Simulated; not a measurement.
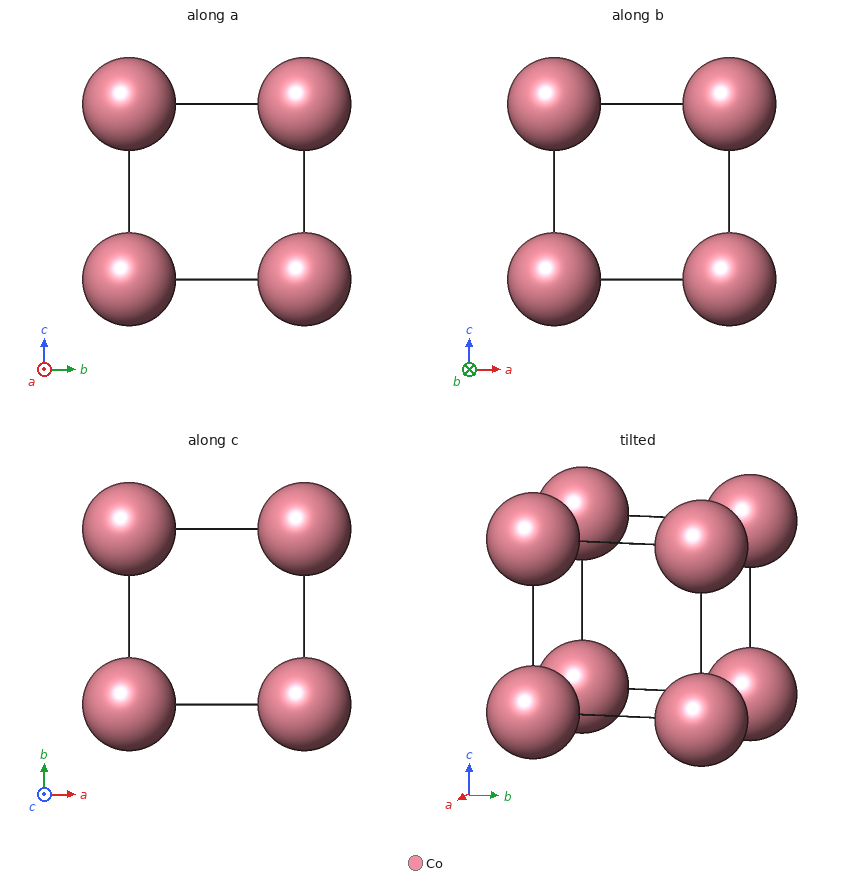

Structure drawing (spheres-only), viewed along the a axis, along the b axis, along the c axis and slightly off an axis. Atoms at the boundary of the conventional unit cell (the box) are drawn once for each face, edge or corner they touch.

Lattice parameters: a = 2.303 Å, b = 2.303 Å, c = 2.303 Å, α = 90.00°, β = 90.00°, γ = 90.00°.

### Convert the drawing into a table of Wyckoff sites.

Space group Pm-3m (No. 221).
```json
{"atom": "Co", "site": "1a", "x": "0.0000", "y": "0.0000", "z": "0.0000"}
```

Source of the structure: a structure type filled with this element by a generator (whether the element takes this form wasn't checked). Atoms and cell were optimised with the program, DFT, RPBE, plane waves (420 eV) with PAW, scalar-relativistic.

Time and hardware: the RPBE relaxation behind this (2 atoms in its input) took 7.1 s of wall time on 2 threads of Intel Xeon 6975P-C (Granite Rapids). The host was shared, so the time is rough. The program was a development build.
